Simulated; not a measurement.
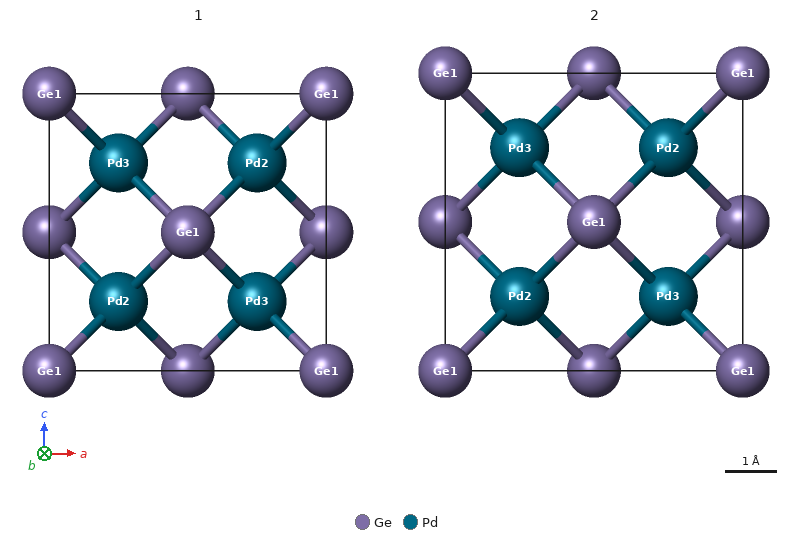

Two geometries of solid GePd2 (a generated structure, set up in Fm-3m) (coarse preliminary run), drawn at one scale. One is the start of a relaxation, the other its converged end. A ball-and-stick model of the conventional cell (4 times the calculation's cell), seen along the b axis. Lengths and directions refer to the drawn axes.

Level of theory: DFT PBE, scalar-relativistic, plane waves, PAW. (plane-wave cutoff 420 eV; k-point mesh 6 × 6 × 6; occupations gaussian; smearing width 0.1 eV; no spin polarisation; cell and atoms relaxed; force threshold 0.04 eV/Å; at most 70 steps)

**Which one is relaxed?**

Structure 2 is the relaxed one. The atoms keep their places relative to the cell (all moves are under 0.005 Å). The drawn cell changes as follows: a = b = c 5.473 → 5.875 Å (+7.3 %); the volume changes by +23.7 %. Among the contacts that change: Pd2–Pd3 2.737 → 2.937 Å, Ge1–Pd2 2.370 → 2.544 Å. The space group stays Fm-3m (No. 225). The energy falls by 415 meV per atom in 3 accepted moves (4 points after the start). All forces vanish by symmetry, so only the cell relaxes. Pressure: 50.69 GPa at the start and 0.22 GPa at the end. At 1 point the geometry stayed and the basis and grid were re-selected for the new cell (energy shift of 3.4 meV per atom at most each time).

Run time: the PBE cell relaxation behind this (3 atoms in its input) needed 17 s of wall time on one thread of Intel Xeon at 2.5 GHz (Skylake/Cascade Lake), with a peak memory of 0.35 GiB. The command was `dft run input.yaml --threads 1 --pin off --max-ram 2560MiB --backend cpu --events-out ev --progress --plain --runs-dir out`. The host was shared, and the program was a development build.
